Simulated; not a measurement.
Geometry relaxation of LuTe

The run: geometry relaxation of LuTe (Fm-3m, 2 atoms in the cell). Method and program: DFT PBEsol, scalar-relativistic, plane waves, PAW, no spin polarisation.

The structure was built on a prototype by a generator; it need not be a known phase. Figures and captions count atoms from 1; the log counts them from 0 in places.

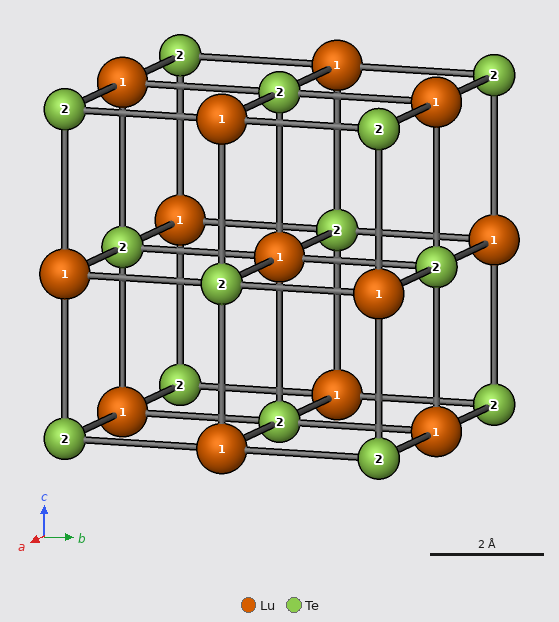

**Figure 1.** The structure as given in the input (ball-and-stick view of the cell 4 times as large as that of the calculation, set on its symmetry axes, seen slightly off an axis; atoms are numbered from 1 in the order of the input). Near neighbours in the crystal (not all of them lie inside the picture): Lu has 6 Te at 2.98 Å; Te has 6 Lu at 2.98 Å.

Input file:
```yaml
crystal:
  lattice:
    - [0.0, 2.9804994433, 2.9804994433]
    - [2.9804994433, 0.0, 2.9804994433]
    - [2.9804994433, 2.9804994433, 0.0]
  atoms:
    - { symbol: Lu, position: [0.5, 0.5, 0.5] }
    - { symbol: Te, position: [0.0, 0.0, 0.0] }
basis:
  ecutwfc: 420
kpoints:
  mp_grid: { grid: [12, 12, 12] }
hamiltonian:
  xc: pbesol
scf:
  occupations: { method: gaussian, width: 0.1 }
output:
  forces: true
  stress: true
  eigenvalues: true
relax:
  adjacent_minimum: "off"
  f_tol: 0.005
  max_steps: 80
  cell: { stress_tol: 0.05 }
```

Hardware: 2 threads of Arm Neoverse V1, 24 GiB of memory available, shared host.

Launch command:
```bash
dft run input.yaml --threads 2 --pin off --max-ram 5632MiB --backend cpu --events-out ev --progress --plain --runs-dir out
```

Output:
```
Engine: dft, aarch64-unknown-linux-gnu
Pseudopotentials: kind: paw
Pseudopotential: Lu, paw, valence charge 25, recommended cutoff 420 eV (normal), Lu.paw
Pseudopotential: Te, paw, valence charge 16, recommended cutoff 420 eV (normal), Te.paw
Functional definition: PBEsol
  exchange = pbesol_x
  correlation = pbesol_c
Crystal: 2 atoms, lattice volume = 52.954 Å³
Basis set: ecut = 420 eV, 1037 PW (Γ), exchange–correlation on 60×60×60 points (8 copies of the dense FFT grid, shifted against one another)
Bands: 25, of which v1, the nominal top of the filled ones, is band 21 counted from 1 (20 counted from 0)
Symmetry: 48 space group operations
Space group: Fm-3m (ITA 225), of the structure as read, at distance tolerance 3.8e-5 Å
k-points: 72 of 1728
Non-local potential: Lu, projectors of the file, l = 0: 3, l = 1: 2, l = 2: 2, l = 3: 3
Non-local potential: Te, projectors of the file, l = 0: 2, l = 1: 2, l = 2: 2, l = 3: 2
PAW form: soft (Blöchl's): semilocal exchange-correlation on the pseudo side does not see the compensation charge
PAW frozen core: Lu, regenerated for the run's functional, and the local potential with it (the file was generated under x = pbe(κ = 0.804, μ = 0.2195149727645171), c = pbe(β = 0.06672455060314922))
PAW frozen core: Te, regenerated for the run's functional, and the local potential with it (the file was generated under x = pbe(κ = 0.804, μ = 0.2195149727645171), c = pbe(β = 0.06672455060314922))
PAW one-centre angular grid: Lu, 590 points (default); XC on 64 Gauss nodes
PAW one-centre angular grid: Te, 590 points (default); XC on 64 Gauss nodes
Initial density: superposition of atomic densities (neutral atoms: chi_scale 0, normalization atom), corrected by the library's trained network
Initial wavefunctions: pseudopotential atomic-orbital guess
Functional: x = pbesol(κ = 0.804, μ = 0.12345679012345678), c = pbesol(β = 0.046)
SCF iter   1: F=—  HF=-21515.224445 eV  |F-HF|=—  |Δ(HF+E_count)|=         —  Δρ=2.61e-3  dr2=5.34e-3  ethr=1.77e-3  ⟨swp⟩=6.3  Hψ=8711  notcnv=0
preconditioner: auto → Kerker (q_TF=auto, 2.614 Å⁻¹)  [metal: Δε(μ)=0.018 eV  Ē_g=8.209 eV  σ=0.100 eV  W_gap=0.10  n_scr=14 (ndim 8)  ℏωp=24.5 eV  f_vac=0.000  D(μ)=0.58/eV (n_scr^D=0)]
SCF iter   2: F=—  HF=-21515.219824 eV  |F-HF|=—  |Δ(HF+E_count)|=   4.62e-3  Δρ=1.66e-3  dr2=1.86e-3  ethr=1.30e-5  ⟨swp⟩=3.2  Hψ=5151  notcnv=0  defer=2
SCF iter   3: F=—  HF=-21515.218631 eV  |F-HF|=—  |Δ(HF+E_count)|=   1.19e-3  Δρ=1.22e-3  dr2=1.35e-3  ethr=4.53e-6  ⟨swp⟩=2.3  Hψ=3286  notcnv=0  defer=2
SCF iter   4: F=—  HF=-21515.218366 eV  |F-HF|=—  |Δ(HF+E_count)|=   2.65e-4  Δρ=5.29e-4  dr2=2.46e-4  ethr=3.28e-6  ⟨swp⟩=2.1  Hψ=2648  notcnv=0  defer=2
SCF iter   5: F=—  HF=-21515.218281 eV  |F-HF|=—  |Δ(HF+E_count)|=   8.47e-5  Δρ=1.10e-4  dr2=7.60e-6  ethr=5.99e-7  ⟨swp⟩=2.1  Hψ=2865  notcnv=0  defer=2
SCF iter   6: F=—  HF=-21515.218284 eV  |F-HF|=—  |Δ(HF+E_count)|=   2.30e-6  Δρ=4.84e-5  dr2=1.17e-6  ethr=1.85e-8  ⟨swp⟩=3.2  Hψ=4439  notcnv=0  defer=2
SCF iter   7: F=—  HF=-21515.218283 eV  |F-HF|=—  |Δ(HF+E_count)|=   2.90e-7  Δρ=2.49e-5  dr2=1.60e-7  ethr=2.86e-9  ⟨swp⟩=2.1  Hψ=3314  notcnv=0  defer=2
SCF iter   8: F=-21515.218283 eV  HF=-21515.218283 eV  |F-HF|=2.08e-8  |Δ(HF+E_count)|=   2.56e-7  Δρ=3.58e-6  dr2=9.55e-9  ethr=2.44e-10  ⟨swp⟩=9.7  Hψ=11834  notcnv=0
SCF 1 converged in 8 iterations: F = -21515.218283 eV  dr2 = 9.55e-9
  greatest PAW one-centre occupation: 0.998 electrons in one spin orbital (limit 2), on the Te atom at site 1 (counted from 0), in its partial waves of l = 2
relax step   1: F+E_penalty+E_count = -21515.21828306 eV  Δ(F+E_penalty+E_count) = +0.000e0 eV  max|allowed force component| = 7.343e-29 eV/Å  Δτ_max = 0.0000 Å  P = -0.402 GPa  Ω = 52.954 Å³  (8 SCF iters, dr2 threshold 1.00e-7 eV, accepted)
Crystal: 2 atoms, lattice volume = 52.369 Å³
Basis set: ecut = 420 eV, 965 PW (Γ), exchange–correlation on 60×60×60 points (8 copies of the dense FFT grid, shifted against one another)
Initial density: handed on by an earlier stage of this run
Initial wavefunctions: those handed on with the density
iter 1 solved again at ethr=7.66e-7 eV; its pass at ethr=3.10e-3 eV (dr2=3.14e-4 eV) is discarded
SCF iter   1: F=—  HF=-21515.218593 eV  |F-HF|=—  |Δ(HF+E_count)|=         —  Δρ=5.95e-4  dr2=4.14e-4  ethr=7.66e-7  ⟨swp⟩=3.0  Hψ=11404  notcnv=0
preconditioner: auto → Kerker (q_TF=auto, 2.619 Å⁻¹)  [metal: Δε(μ)=0.018 eV  Ē_g=8.233 eV  σ=0.100 eV  W_gap=0.10  n_scr=14 (ndim 8)  ℏωp=24.6 eV  f_vac=0.000  D(μ)=0.55/eV (n_scr^D=0)]
SCF iter   2: F=—  HF=-21515.218493 eV  |F-HF|=—  |Δ(HF+E_count)|=   1.00e-4  Δρ=3.77e-4  dr2=1.70e-4  ethr=7.66e-7  ⟨swp⟩=2.0  Hψ=2087  notcnv=0
SCF iter   3: F=—  HF=-21515.218436 eV  |F-HF|=—  |Δ(HF+E_count)|=   5.70e-5  Δρ=7.14e-5  dr2=3.47e-6  ethr=4.14e-7  ⟨swp⟩=2.0  Hψ=2677  notcnv=0
SCF iter   4: F=—  HF=-21515.218436 eV  |F-HF|=—  |Δ(HF+E_count)|=   4.38e-8  Δρ=8.93e-5  dr2=2.85e-6  ethr=8.47e-9  ⟨swp⟩=3.0  Hψ=4409  notcnv=0
SCF iter   5: F=—  HF=-21515.218434 eV  |F-HF|=—  |Δ(HF+E_count)|=   1.35e-6  Δρ=3.87e-5  dr2=6.25e-7  ethr=6.94e-9  ⟨swp⟩=2.3  Hψ=2829  notcnv=0
SCF iter   6: F=-21515.218434 eV  HF=-21515.218434 eV  |F-HF|=1.33e-7  |Δ(HF+E_count)|=   8.33e-8  Δρ=1.02e-5  dr2=6.54e-8  ethr=4.88e-10  ⟨swp⟩=8.0  Hψ=10800  notcnv=0
SCF 2 converged in 6 iterations: F = -21515.218434 eV  dr2 = 6.54e-8
relax step   2: F+E_penalty+E_count = -21515.21843402 eV  Δ(F+E_penalty+E_count) = -1.510e-4 eV  max|allowed force component| = 4.799e-29 eV/Å  Δτ_max = 0.0000 Å  P = +0.412 GPa  Ω = 52.369 Å³  energy of the carried Pulay correction = +1.546e-4 eV  (6 SCF iters, dr2 threshold 2.00e-7 eV, rejected (line search))
Crystal: 2 atoms, lattice volume = 52.663 Å³
iter 1 solved again at ethr=2.02e-7 eV; its pass at ethr=3.10e-3 eV (dr2=8.30e-5 eV) is discarded
SCF iter   1: F=—  HF=-21515.218771 eV  |F-HF|=—  |Δ(HF+E_count)|=         —  Δρ=2.98e-4  dr2=1.04e-4  ethr=2.02e-7  ⟨swp⟩=3.0  Hψ=11380  notcnv=0
preconditioner: auto → Kerker (q_TF=auto, 2.617 Å⁻¹)  [metal: Δε(μ)=0.021 eV  Ē_g=8.218 eV  σ=0.100 eV  W_gap=0.12  n_scr=14 (ndim 8)  ℏωp=24.5 eV  f_vac=0.000  D(μ)=0.57/eV (n_scr^D=0)]
SCF iter   2: F=—  HF=-21515.218746 eV  |F-HF|=—  |Δ(HF+E_count)|=   2.49e-5  Δρ=1.88e-4  dr2=4.24e-5  ethr=2.02e-7  ⟨swp⟩=2.0  Hψ=2087  notcnv=0
SCF iter   3: F=—  HF=-21515.218731 eV  |F-HF|=—  |Δ(HF+E_count)|=   1.50e-5  Δρ=3.16e-5  dr2=7.00e-7  ethr=1.03e-7  ⟨swp⟩=2.0  Hψ=2668  notcnv=0
SCF iter   4: F=—  HF=-21515.218730 eV  |F-HF|=—  |Δ(HF+E_count)|=   1.07e-6  Δρ=4.67e-5  dr2=7.61e-7  ethr=1.71e-9  ⟨swp⟩=3.0  Hψ=4486  notcnv=0
SCF iter   5: F=—  HF=-21515.218729 eV  |F-HF|=—  |Δ(HF+E_count)|=   4.89e-7  Δρ=1.55e-5  dr2=1.03e-7  ethr=1.71e-9  ⟨swp⟩=2.8  Hψ=3246  notcnv=0
SCF iter   6: F=—  HF=-21515.218729 eV  |F-HF|=—  |Δ(HF+E_count)|=   1.16e-8  Δρ=3.67e-6  dr2=9.31e-9  ethr=2.52e-10  ⟨swp⟩=2.3  Hψ=3150  notcnv=0
SCF iter   7: F=—  HF=-21515.218729 eV  |F-HF|=—  |Δ(HF+E_count)|=   2.04e-9  Δρ=1.65e-6  dr2=2.45e-9  ethr=2.27e-11  ⟨swp⟩=2.1  Hψ=3258  notcnv=0
SCF iter   8: F=—  HF=-21515.218729 eV  |F-HF|=—  |Δ(HF+E_count)|=  8.15e-10  Δρ=4.33e-7  dr2=1.06e-10  ethr=5.98e-12  ⟨swp⟩=2.0  Hψ=3019  notcnv=0
SCF iter   9: F=—  HF=-21515.218729 eV  |F-HF|=—  |Δ(HF+E_count)|=  7.28e-12  Δρ=9.72e-8  dr2=8.98e-12  ethr=1.00e-12  ⟨swp⟩=8.6  Hψ=12487  notcnv=0
SCF iter  10: F=-21515.218729 eV  HF=-21515.218729 eV  |F-HF|=0.00e0  |Δ(HF+E_count)|=  7.28e-12  Δρ=2.67e-8  dr2=3.39e-13  ethr=1.00e-12  ⟨swp⟩=7.3  Hψ=10362  notcnv=0
SCF 3 converged in 10 iterations: F = -21515.218729 eV  dr2 = 3.39e-13
relax step   3: F+E_penalty+E_count = -21515.21872915 eV  Δ(F+E_penalty+E_count) = -4.461e-4 eV  max|allowed force component| = 2.275e-28 eV/Å  Δτ_max = 0.0000 Å  P = -0.004 GPa  Ω = 52.663 Å³  energy of the carried Pulay correction = +7.657e-5 eV  (10 SCF iters, accepted)
Initial wavefunctions: pseudopotential atomic-orbital guess (no wavefunctions were taken with the density)
iter 1 solved again at ethr=6.20e-8 eV; its pass at ethr=3.10e-3 eV (dr2=2.54e-5 eV) is discarded
SCF iter   1: F=—  HF=-21515.218653 eV  |F-HF|=—  |Δ(HF+E_count)|=         —  Δρ=6.67e-6  dr2=4.29e-9  ethr=6.20e-8  ⟨swp⟩=6.0  Hψ=17615  notcnv=0
eigensolver tolerance schedule: the retry pair's looser diagonalisation over-reported the residual by 5922.18 of it (diagonalisation noise at 0.13 of the residual, at the tolerance the schedule requests for it); recorded, not acted on — ethr = c·dr2/N_el stays at c = 1.0e-1
preconditioner: auto → Kerker (q_TF=auto, 2.617 Å⁻¹)  [metal: Δε(μ)=0.020 eV  Ē_g=8.220 eV  σ=0.100 eV  W_gap=0.11  n_scr=14 (ndim 8)  ℏωp=24.5 eV  f_vac=0.000  D(μ)=0.57/eV (n_scr^D=0)]
SCF iter   2: F=—  HF=-21515.218654 eV  |F-HF|=—  |Δ(HF+E_count)|=   3.20e-7  Δρ=4.18e-6  dr2=4.13e-9  ethr=1.05e-11  ⟨swp⟩=4.2  Hψ=5931  notcnv=0
SCF iter   3: F=—  HF=-21515.218654 eV  |F-HF|=—  |Δ(HF+E_count)|=  9.46e-10  Δρ=2.06e-6  dr2=5.42e-10  ethr=1.01e-11  ⟨swp⟩=2.7  Hψ=3529  notcnv=0
SCF iter   4: F=—  HF=-21515.218654 eV  |F-HF|=—  |Δ(HF+E_count)|=  2.18e-11  Δρ=1.03e-6  dr2=1.61e-10  ethr=1.32e-12  ⟨swp⟩=2.1  Hψ=2708  notcnv=0
SCF iter   5: F=—  HF=-21515.218654 eV  |F-HF|=—  |Δ(HF+E_count)|=  4.00e-11  Δρ=2.58e-7  dr2=8.83e-12  ethr=1.00e-12  ⟨swp⟩=7.6  Hψ=14002  notcnv=0
SCF iter   6: F=-21515.218654 eV  HF=-21515.218654 eV  |F-HF|=3.64e-12  |Δ(HF+E_count)|=  7.28e-12  Δρ=6.89e-8  dr2=1.79e-12  ethr=1.00e-12  ⟨swp⟩=6.9  Hψ=10559  notcnv=0
SCF 4 converged in 6 iterations: F = -21515.218654 eV  dr2 = 1.79e-12
relax step   4: F+E_penalty+E_count = -21515.21865371 eV  Δ(F+E_penalty+E_count) = +7.544e-5 eV  max|allowed force component| = 2.062e-28 eV/Å  Δτ_max = 0.0000 Å  P = -0.004 GPa  Ω = 52.663 Å³  stress off target by 4.37e-3 GPa  SCF on the basis re-selected at this cell (its energy is not comparable with the rows above)  (6 SCF iters)
```

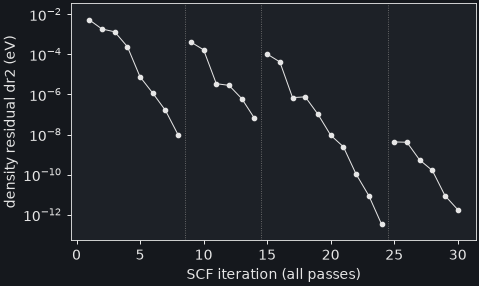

**Figure 2.** Convergence of the self-consistent field: density residual dr2 against the SCF iteration. The dotted lines part the SCF passes of the relaxation: geometry steps, rejected trials and re-solves on a re-selected basis. The passes take 8, 6, 10 and 6 iterations.

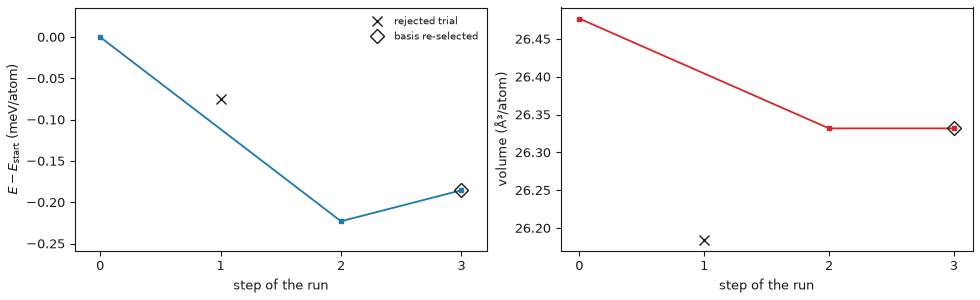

**Figure 3.** Progress of the relaxation, step by step (the first geometry is step 0 here and step 1 in the log). No atom moves by more than 0.005 Å relative to the cell. Cell: a = b = c 5.961 → 5.950 Å (−0.2 %). Volume −0.5 %. Distances before and after: Lu1–Te2 2.980 → 2.975 Å. The space group stays Fm-3m (No. 225). The energy falls by 0.2 meV per atom in 2 geometry steps. All forces vanish by symmetry, so only the cell relaxes. The pressure goes from −0.40 to 0.00 GPa. The line search rejected the trial step at point 1 (counted from 0) and went back. A last SCF at the same geometry on a re-selected plane-wave basis shifts the energy by +0.0 meV per atom. (Atoms are counted from 1 in the order of the input.)

```
basis re-selected at this cell: Δ(F+E_penalty+E_count) = +7.544e-5 eV, ΔP = -0.001 GPa vs the last step (what re-selecting the basis moved, of the pressure what is left beyond the Pulay correction that the steps carried, after the strain that the cell walked since its last selection, with what the two solves' SCF thresholds leave and, on support functions, any second-order correction that the steps lacked; it is no measure of the basis error at this ecutwfc). This SCF's stress stands 4.37e-3 GPa from its target on what of the cell is left free (relax.cell.stress_tol is 5.00e-2 GPa) and its largest allowed force component is 2.06e-28 eV/Å (relax.f_tol is 5.00e-3 eV/Å): within both
SCF converged after 6 iterations
Free energy (F): -21515.218654 eV
Harris-Foulkes:  -21515.218654 eV  (|F-HF|=3.64e-12)
Internal energy: -21515.215807 eV  (E = F + TS)
E sigma→0 (E₀):  -21515.217231 eV
Entropy (-TS):   -0.002846 eV (-1.423 meV/atom)
Fermi energy:    15.028046 eV
--- Per-component energies (eV) ---
  E_band       = -190.919581
  E_kinetic    = 603.632091
  E_local      = -7866.759297  (includes V_loc(G=0)·N_el)
  E_nonlocal   = 274.680823
  E_hartree    = 3597.049820
  E_xc         = -341.913344
  E_vxc        = -364.517773  (∫ρ·V_xc dr)
  E_paw        = -11840.917709  (= ΣΔE_a)
  E_vpaw       = -32.054988  (= ΣTr[D̂ρ^β])
  E_aug_tail   = -0.000108  (compensation charges beyond the density's cutoff)
  E_ewald      = -5942.555066
  E_core_change = 1.566983  (= ΣΔE_core)
  E_smearing   = -0.002846  (= −TS)
  E_closure    = 0.000000  (closes the sum)
  Σ components = -21515.218654   (vs F -21515.218654, Δ=0.00e0)
--- Forces (eV/Å), atoms counted from 1 ---
  atom   1  Lu     0.00000000     0.00000000     0.00000000
  atom   2  Te    -0.00000000    -0.00000000     0.00000000
  max |Σ_I F_I| component: 3.95e-28 eV/Å
--- Stress (GPa, compression-positive) ---
       -0.004366       0.000000      -0.000000
        0.000000      -0.004366       0.000000
       -0.000000       0.000000      -0.004366
  P = ⅓ Tr σ = -0.0044 GPa (-0.044 kbar)
--- Band table (eV; the first three rows and the last of 72) ---
  k-point 0: bands = ["-42.4342", "-23.0467", "-23.0467", "-23.0152", "-23.0152", "-23.0152", "-13.1298", "-13.1298", "-13.1298", "1.1033", "8.7085", "8.7085", "8.7085", "8.7805", "8.8024", "8.8024", "8.8024", "12.8696", "12.8696", "12.8696", "14.7471", "14.7471", "14.7471", "15.4891", "15.4891"]
  k-point 1: bands = ["-42.4340", "-23.0468", "-23.0468", "-23.0152", "-23.0151", "-23.0151", "-13.1360", "-13.1297", "-13.1297", "1.1758", "8.7044", "8.7119", "8.7119", "8.7815", "8.8007", "8.8007", "8.8025", "12.2026", "12.5658", "12.5658", "14.8901", "14.8901", "14.9000", "15.8687", "15.8687"]
  k-point 2: bands = ["-42.4337", "-23.0472", "-23.0472", "-23.0151", "-23.0148", "-23.0148", "-13.1527", "-13.1295", "-13.1295", "1.3842", "8.6905", "8.7221", "8.7221", "8.7844", "8.7962", "8.7962", "8.8027", "11.0309", "11.9893", "11.9893", "15.0121", "15.2012", "15.2012", "16.7754", "16.7754"]
  k-point 71: bands = ["-42.4319", "-23.0472", "-23.0459", "-23.0142", "-23.0142", "-23.0121", "-13.1806", "-13.1806", "-13.1567", "2.4375", "8.7286", "8.7539", "8.7539", "8.7812", "8.7812", "8.7913", "8.8047", "9.9041", "9.9041", "9.9522", "15.9135", "15.9551", "15.9551", "18.0573", "18.1751"]
--- Relaxed structure (3 steps of the walk, 2 accepted, 1 SCFs on fresh bases) ---
  F+E_penalty+E_count = -21515.21865371 eV   max|allowed force component| = 2.062e-28 eV/Å   (the final SCF, on the basis selected at the relaxed cell)
  cell:  # Å, volume = 52.6634 Å³
    - [6.878752244409048e-34, 2.9750408364764445, 2.9750408364764445]
    - [2.9750408364764445, 9.171669659212062e-34, 2.9750408364764445]
    - [2.9750408364764445, 2.9750408364764445, -6.3692150411194866e-34]
  atoms:
    - { symbol: Lu, position: [0.49999999999999994, 0.49999999999999994, 0.49999999999999994] }
    - { symbol: Te, position: [1.0100998932294781e-46, -1.0223435282989264e-46, -1.1325362439239601e-46] }
```

Trajectory as extended XYZ (Å, eV, eV/Å), 4 frames, from step=1 to step=4:
```
2
Lattice="0.0000 2.9805 2.9805 2.9805 0.0000 2.9805 2.9805 2.9805 0.0000" Properties=species:S:1:pos:R:3:forces:R:3 step=1 energy=-21515.21828 pressure_GPa=-0.40
Lu    2.9805    2.9805    2.9805    0.0000   0.0000   0.0000
Te    0.0000    0.0000    0.0000    0.0000   0.0000   0.0000
2
Lattice="0.0000 2.9695 2.9695 2.9695 0.0000 2.9695 2.9695 2.9695 0.0000" Properties=species:S:1:pos:R:3:forces:R:3 step=2 energy=-21515.21843 pressure_GPa=0.41 accepted=F
Lu    2.9695    2.9695    2.9695    0.0000   0.0000   0.0000
Te    0.0000    0.0000    0.0000    0.0000   0.0000   0.0000
2
Lattice="0.0000 2.9750 2.9750 2.9750 0.0000 2.9750 2.9750 2.9750 0.0000" Properties=species:S:1:pos:R:3:forces:R:3 step=3 energy=-21515.21873 pressure_GPa=-0.00
Lu    2.9750    2.9750    2.9750    0.0000   0.0000   0.0000
Te    0.0000    0.0000    0.0000    0.0000   0.0000   0.0000
2
Lattice="0.0000 2.9750 2.9750 2.9750 0.0000 2.9750 2.9750 2.9750 0.0000" Properties=species:S:1:pos:R:3:forces:R:3 step=4 energy=-21515.21865 pressure_GPa=-0.00
Lu    2.9750    2.9750    2.9750    0.0000   0.0000   0.0000
Te    0.0000    0.0000    0.0000    0.0000   0.0000   0.0000
```

Results in brief:

- outcome: converged
- space group (tolerance 0.01 Å): Fm-3m (225)
- electrons treated: 41
- free energy: −21515.2187 eV
- Fermi energy: 15.028 eV
- gap on the k-point mesh: none (metallic)
- pressure: 0.00 GPa
- final volume: 52.66 Å³
- largest force (length of the vector) at the end: under 0.001 eV/Å
- final cell: a = 4.207 Å, b = 4.207 Å, c = 4.207 Å, α = 60.00°, β = 60.00°, γ = 60.00°
- wall time: 14 s (CPU time 28 s)
- peak memory: 0.41 GiB
